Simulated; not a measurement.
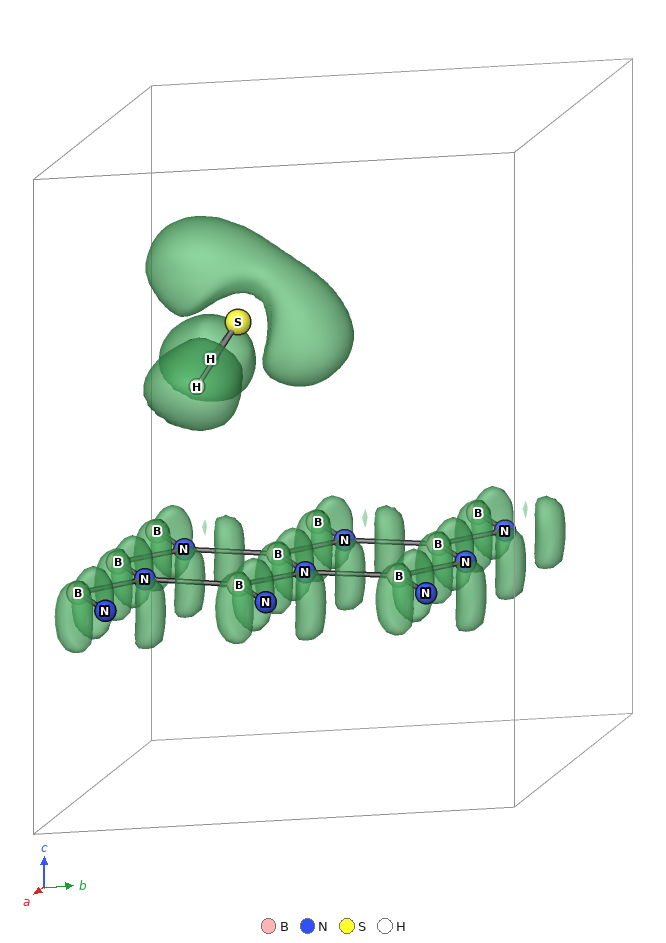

*B₉H₂SN₉ (slab). Isosurface of the ELF at 0.85 (green), seen slightly off an axis. Core shells and regions of very low density are left out. Sticks mark near contacts.*

Method: DFT PBE-D3(BJ), scalar-relativistic, plane waves, PAW.

Question: Describe the localisation domains.

Answer: At this value the surface marks out 27 regions between bonded B–N atoms (shared pairs), two regions around hydrogen nuclei and one lobe on S, pointing away from the bonds (lone pairs, which may merge into one lobe), counted in one cell of 21 atoms. Counts are for one cell; the picture repeats the cell along the surface.

Values along some short contacts:
S–H (1.35 Å): the ELF climbs to about 1 towards the hydrogen, as it does in any bond to H (an ordinary covalent bond to hydrogen). B–N (1.45 Å): the ELF peaks at about 0.95 between the atoms (a polar covalent bond).

Timing: the PBE-D3(BJ) relaxation behind this (21 atoms in its input) needed 3.1 min on one thread of Arm Neoverse V1, with a peak memory of 0.78 GiB. The host was shared, and the program was a development build.
